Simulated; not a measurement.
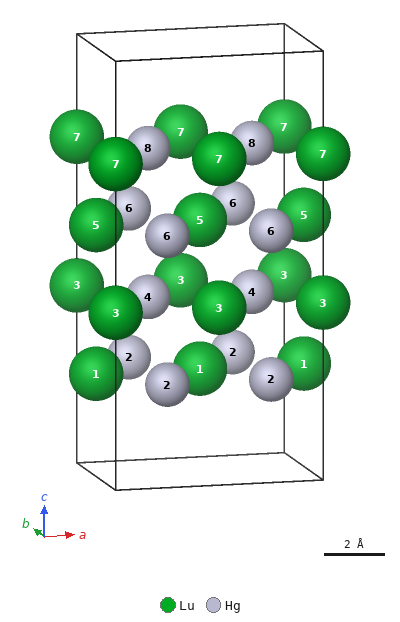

Figure 1. The structure (spheres-only view of the 2 × 1 repeat of the cell, with the vacuum cut short, seen slightly off an axis; atoms are numbered from 1 in the order of the input). An atom can appear more than once, as a periodic image.

## Band-structure calculation of LuHg (part 1 of 2)

System: LuHg (slab, 8 atoms in the cell).
Method: DFT PBEsol, scalar-relativistic, plane waves, PAW, no spin polarisation.

It belongs to a series of runs on one base structure; here: bands of the relaxed slab. Figures and captions count atoms from 1; the log counts them from 0 in places.

**Input**
```yaml
crystal:
  lattice:
    - [3.5896664627, 0.0, 0.0]
    - [0.0, 5.076554996, 0.0]
    - [0.0, 0.0, 22.614832494]
  atoms:
    - { symbol: Lu, position: [0.0, 0.5, 0.3319495498] }
    - { symbol: Hg, position: [0.5, 0.0, 0.3323853048] }
    - { symbol: Lu, position: [0.0, 0.0, 0.4443016302] }
    - { symbol: Hg, position: [0.5, 0.5, 0.4436800811] }
    - { symbol: Lu, position: [0.0, 0.5, 0.5556983513] }
    - { symbol: Hg, position: [0.5, 0.0, 0.556319921] }
    - { symbol: Lu, position: [0.0, 0.0, 0.6680504845] }
    - { symbol: Hg, position: [0.5, 0.5, 0.6676146773] }
basis:
  ecutwfc: 420
kpoints:
  mp_grid: { grid: [10, 7, 1] }
  band_path:
    path: [[0.5, 0, 0], [0, 0, 0], [0, 0.5, 0], [0.5, 0.5, 0], [0, 0, 0]]
    npoints: 12
hamiltonian:
  xc: pbesol
scf:
  occupations: { method: gaussian, width: 0.1 }
  n_extra_bands: 42
output:
  forces: true
  eigenvalues: true
  hubbard: { sites: [{ species: Lu, l: f }] }
  populations: true
  fatbands: true
efield:
  axis: 3
  dipole_correction: true
  ramp_width: 0.04
```

Hardware: 4 threads of Arm Neoverse V1, 24 GiB of memory available, shared host.

Run as:
```bash
dft run input.yaml --threads 4 --pin off --max-ram 10240MiB --backend cpu --events-out ev --progress --plain --runs-dir out
```

**The program's output**
```
Lu: projections on atomic orbitals take those of the free atom [Kr 4d10] 4f14 5s2 5p6 5d1 6s2, of charge +0.00 (hamiltonian.pseudopotentials.projection_atoms); the dataset's partial waves leave at most 5.1e-5 of an orbital's norm unspanned inside its sphere
scf.n_extra_bands = 42 over 90 filled bands (N_el = 180.0): the run solves 132 bands
Engine: dft, aarch64-unknown-linux-gnu
Pseudopotentials: kind: paw
Pseudopotential: Lu, paw, valence charge 25, recommended cutoff 420 eV (normal), Lu.paw
Pseudopotential: Hg, paw, valence charge 20, recommended cutoff 420 eV (normal), Hg.paw
Functional definition: PBEsol
  exchange = pbesol_x
  correlation = pbesol_c
Crystal: 8 atoms, lattice volume = 412.113 Å³
Basis set: ecut = 420 eV, 7973 PW (Γ), exchange–correlation on 48×72×320 points (8 copies of the dense FFT grid, shifted against one another)
Bands: 132, of which v1, the nominal top of the filled ones, is band 90 counted from 1 (89 counted from 0)
Symmetry: 4 space group operations
k-points: 24 of 70
Non-local potential: Lu, projectors of the file, l = 0: 3, l = 1: 2, l = 2: 2, l = 3: 3
Non-local potential: Hg, projectors of the file, l = 0: 3, l = 1: 2, l = 2: 2, l = 3: 1
PAW form: soft (Blöchl's): semilocal exchange-correlation on the pseudo side does not see the compensation charge
PAW frozen core: Lu, regenerated for the run's functional, and the local potential with it (the file was generated under x = pbe(κ = 0.804, μ = 0.2195149727645171), c = pbe(β = 0.06672455060314922))
PAW frozen core: Hg, regenerated for the run's functional, and the local potential with it (the file was generated under x = pbe(κ = 0.804, μ = 0.2195149727645171), c = pbe(β = 0.06672455060314922))
PAW one-centre angular grid: Lu, 590 points (default); XC on 64 Gauss nodes
PAW one-centre angular grid: Hg, 590 points (default); XC on 64 Gauss nodes
Initial density: superposition of atomic densities (neutral atoms: chi_scale 0, normalization atom), corrected by the library's trained network
Initial wavefunctions: pseudopotential atomic-orbital guess
Functional: x = pbesol(κ = 0.804, μ = 0.12345679012345678), c = pbesol(β = 0.046)
SCF iter   1: F=—  HF=-113119.762659 eV  |F-HF|=—  |Δ(HF+E_count)|=         —  Δρ=2.74e-3  dr2=1.50e-1  ethr=1.77e-3  p=0.000 e·Å  D=3.90e-8 V/Å  ΔV_dip=-0.00 eV  dr2_dipole=2.49e-10  V_vac-E_F(+/−)=3.71/3.71 eV  ⟨swp⟩=7.6  Hψ=16476  notcnv=0  defer=415
efield: sawtooth ramp at fractional position 0.9800 (placed from the atoms, in the widest stretch of the axis that holds none; the zero of the levels goes with the place), width 0.0400; the density the first Hamiltonian is built on has a dipole p = 0.000 e·Å; the dipole correction subtracts the counter field D = 3.90e-8 V/Å, which shifts the + side's vacuum level by -0.00 eV against the − side's; the planar-averaged density in the ramp window peaks in size at 1.0e-5 e/Å³
preconditioner: auto → LDOS  [metal: Δε(μ)=0.003 eV  Ē_g=14.830 eV  σ=0.100 eV  W_gap=0.02  n_scr=96 (ndim 8)  ℏωp=21.6 eV  f_vac=0.507  D(μ)=8.27/eV (n_scr^D=44)  β→1.0]
SCF iter   2: F=—  HF=-113119.751446 eV  |F-HF|=—  |Δ(HF+E_count)|=   1.12e-2  Δρ=2.32e-3  dr2=2.89e-2  ethr=8.32e-5  p=-0.000 e·Å  D=-7.09e-8 V/Å  ΔV_dip=0.00 eV  dr2_dipole=5.05e-9  V_vac-E_F(+/−)=3.82/3.82 eV  ⟨swp⟩=2.3  Hψ=6388  notcnv=0  defer=733
SCF iter   3: F=—  HF=-113119.745307 eV  |F-HF|=—  |Δ(HF+E_count)|=   6.14e-3  Δρ=8.83e-4  dr2=9.11e-3  ethr=1.61e-5  p=0.000 e·Å  D=4.15e-7 V/Å  ΔV_dip=-0.00 eV  dr2_dipole=2.07e-9  V_vac-E_F(+/−)=3.82/3.82 eV  ⟨swp⟩=3.1  Hψ=5639  notcnv=0  defer=733
SCF iter   4: F=—  HF=-113119.743376 eV  |F-HF|=—  |Δ(HF+E_count)|=   1.93e-3  Δρ=6.40e-4  dr2=3.46e-3  ethr=5.06e-6  p=0.000 e·Å  D=2.38e-7 V/Å  ΔV_dip=-0.00 eV  dr2_dipole=1.18e-11  V_vac-E_F(+/−)=3.84/3.84 eV  ⟨swp⟩=3.0  Hψ=4757  notcnv=0  defer=733
SCF iter   5: F=—  HF=-113119.742790 eV  |F-HF|=—  |Δ(HF+E_count)|=   5.86e-4  Δρ=2.06e-4  dr2=4.89e-4  ethr=1.92e-6  p=0.000 e·Å  D=1.95e-7 V/Å  ΔV_dip=-0.00 eV  dr2_dipole=1.35e-11  V_vac-E_F(+/−)=3.85/3.85 eV  ⟨swp⟩=2.0  Hψ=5114  notcnv=0  defer=606
SCF iter   6: F=—  HF=-113119.742791 eV  |F-HF|=—  |Δ(HF+E_count)|=   1.21e-6  Δρ=7.62e-5  dr2=3.86e-5  ethr=2.72e-7  p=0.000 e·Å  D=1.47e-7 V/Å  ΔV_dip=-0.00 eV  dr2_dipole=1.55e-11  V_vac-E_F(+/−)=3.86/3.86 eV  ⟨swp⟩=2.0  Hψ=4058  notcnv=0  defer=606
SCF iter   7: F=—  HF=-113119.742935 eV  |F-HF|=—  |Δ(HF+E_count)|=   1.43e-4  Δρ=3.08e-5  dr2=5.23e-6  ethr=2.14e-8  p=0.000 e·Å  D=6.46e-8 V/Å  ΔV_dip=-0.00 eV  dr2_dipole=2.89e-10  V_vac-E_F(+/−)=3.86/3.86 eV  ⟨swp⟩=2.1  Hψ=4376  notcnv=0  defer=606
SCF iter   8: F=—  HF=-113119.742936 eV  |F-HF|=—  |Δ(HF+E_count)|=   1.56e-6  Δρ=2.05e-5  dr2=2.02e-6  ethr=2.91e-9  p=0.000 e·Å  D=4.21e-8 V/Å  ΔV_dip=-0.00 eV  dr2_dipole=2.26e-10  V_vac-E_F(+/−)=3.86/3.86 eV  ⟨swp⟩=3.0  Hψ=5053  notcnv=0  defer=606
SCF iter   9: F=—  HF=-113119.742935 eV  |F-HF|=—  |Δ(HF+E_count)|=   8.55e-7  Δρ=8.62e-6  dr2=3.94e-7  ethr=1.12e-9  p=0.000 e·Å  D=2.38e-8 V/Å  ΔV_dip=-0.00 eV  dr2_dipole=3.85e-12  V_vac-E_F(+/−)=3.86/3.86 eV  ⟨swp⟩=3.0  Hψ=5762  notcnv=0  defer=606
SCF iter  10: F=-113119.742935 eV  HF=-113119.742935 eV  |F-HF|=5.70e-9  |Δ(HF+E_count)|=   4.51e-8  Δρ=3.10e-6  dr2=5.75e-8  ethr=5.56e-11  p=0.000 e·Å  D=3.91e-8 V/Å  ΔV_dip=-0.00 eV  dr2_dipole=1.74e-14  V_vac-E_F(+/−)=3.86/3.86 eV  ⟨swp⟩=18.6  Hψ=27695  notcnv=0
SCF 1 converged in 10 iterations: F = -113119.742935 eV  dr2 = 5.75e-8
  greatest PAW one-centre occupation: 1.000 electrons in one spin orbital (limit 2), on the Hg atom at site 3 (counted from 0), in its partial waves of l = 0
```

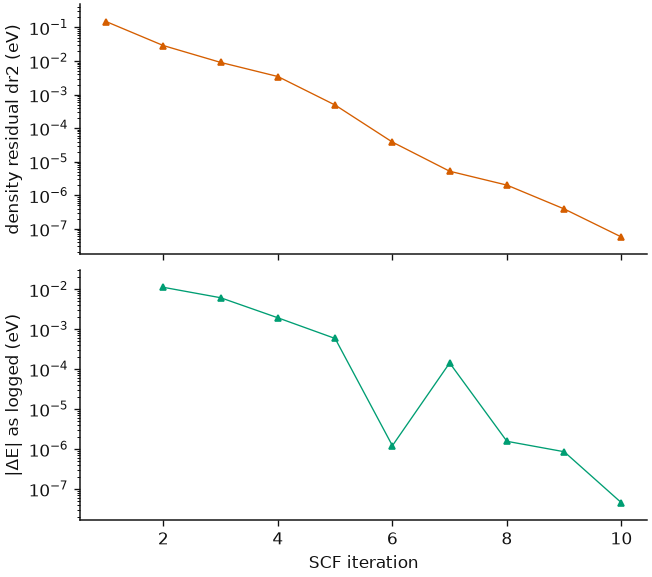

Figure 2. Convergence of the self-consistent field: density residual dr2 and size of the energy change against the SCF iteration. The residual falls at every step.

```
NSCF: frozen V_eff on 49 k-points
efield: sawtooth ramp at fractional position 0.9800 (kept from the solve that this one continues, or follows in the run), width 0.0400; the density the first Hamiltonian is built on has a dipole p = 0.000 e·Å; the dipole correction subtracts the counter field D = 3.91e-8 V/Å, which shifts the + side's vacuum level by -0.00 eV against the − side's; the planar-averaged density in the ramp window peaks in size at 3.8e-6 e/Å³
SCF converged after 10 iterations
Free energy (F): -113119.742935 eV
Harris-Foulkes:  -113119.742935 eV  (|F-HF|=5.70e-9)
Internal energy: -113119.698962 eV  (E = F + TS)
E sigma→0 (E₀):  -113119.720949 eV
Entropy (-TS):   -0.043973 eV (-5.497 meV/atom)
Fermi energy:    5.583197 eV
Dipole field:    D = -0.000000 V/Å  (p = -0.000000 e·Å, saw-weighted, corrected)
Work function:   Φ+ = 3.8628 eV   Φ− = 3.8628 eV
Levels:          The Fermi level and band energies are counted from a zero that moves with the ramp; work functions are not
--- Per-component energies (eV) ---
  E_band       = -3256.314909
  E_kinetic    = 4084.608196
  E_local      = -227140.799066  (includes V_loc(G=0)·N_el)
  E_nonlocal   = 2623.008949
  E_hartree    = 109811.652704
  E_xc         = -1743.389109
  E_vxc        = -2079.009126  (∫ρ·V_xc dr)
  E_paw        = -68217.322031  (= ΣΔE_a)
  E_vpaw       = -367.362194  (= ΣTr[D̂ρ^β])
  E_aug_tail   = 0.003659  (compensation charges beyond the density's cutoff)
  E_efield     = 0.000000  (sawtooth field / dipole correction)
  E_vefield    = -0.000000  (∫n·V_field dr)
  E_ewald      = 67456.454461
  E_core_change = 6.083276  (= ΣΔE_core)
  E_smearing   = -0.043973  (= −TS)
  E_closure    = -0.000000  (closes the sum)
  Σ components = -113119.742935   (vs F -113119.742935, Δ=0.00e0)
--- Forces (eV/Å), atoms counted from 1 ---
  atom   1  Lu     0.00000000     0.00000000    -0.00411559
  atom   2  Hg     0.00000000     0.00000000     0.00510505
  atom   3  Lu     0.00000000     0.00000000    -0.00741737
  atom   4  Hg     0.00000000     0.00000000    -0.01961841
  atom   5  Lu     0.00000000     0.00000000     0.00741924
  atom   6  Hg     0.00000000     0.00000000     0.01961880
  atom   7  Lu     0.00000000     0.00000000     0.00411284
  atom   8  Hg     0.00000000     0.00000000    -0.00510453
  max |Σ_I F_I| component: 2.58e-8 eV/Å
--- Band table (eV; the first three rows and the last of 24) ---
  k-point 0: bands = ["-110.1014", "-110.1014", "-109.9357", "-109.9357", "-58.4556", "-58.4539", "-58.4504", "-58.4502", "-58.4501", "-58.4485", "-58.3120", "-58.3120", "-58.2929", "-58.2929", "-58.2556", "-58.2555", "-51.5984", "-51.5984", "-51.2556", "-51.2495", "-22.3406", "-22.3405", "-22.2499", "-22.2486", "-22.0976", "-22.0976", "-21.9950", "-21.9673", "-21.9102", "-21.8820", "-21.8522", "-21.8352", "-3.0126", "-2.4869", "-2.4056", "-2.3691", "-2.3432", "-2.2234", "-2.2196", "-2.1225", "-2.0981", "-2.0285", "-1.9954", "-1.9856", "-1.9061", "-1.8219", "-1.7607", "-1.7307", "-1.7180", "-1.5765", "-1.5564", "-1.5453", "-1.4781", "-1.3418", "-0.3501", "-0.3456", "-0.3451", "-0.3446", "-0.3349", "-0.3287", "-0.3091", "-0.3089", "-0.3086", "-0.3086", "-0.3078", "-0.3073", "-0.2845", "-0.2843", "-0.2756", "-0.0247", "-0.0106", "-0.0030", "0.0008", "0.0023", "0.0037", "0.0057", "0.0099", "0.0102", "0.0127", "0.0201", "0.0319", "0.0329", "0.0558", "0.7782", "4.2827", "4.4210", "4.8283", "5.1287", "5.2726", "5.4888", "5.7776", "5.9525", "6.5284", "6.6531", "6.7715", "7.2706", "7.2762", "8.0293", "8.1463", "8.3884", "8.6745", "8.9940", "9.1761", "9.2299", "9.3439", "9.4930", "9.5388", "9.8745", "10.2250", "10.4548", "10.5967", "10.7579", "10.9043", "10.9840", "11.0655", "11.0699", "11.2410", "11.5874", "11.9647", "12.9061", "13.3213", "13.6480", "14.1081", "14.1788", "14.1804", "14.4344", "14.4848", "14.7914", "15.4844", "15.6950", "15.9774", "16.0082"]
```

The PBEsol single point behind this (8 atoms in its input) took 3.8 min of wall time on 4 threads of Arm Neoverse V1. The machine was shared with other jobs. The program was a development build.
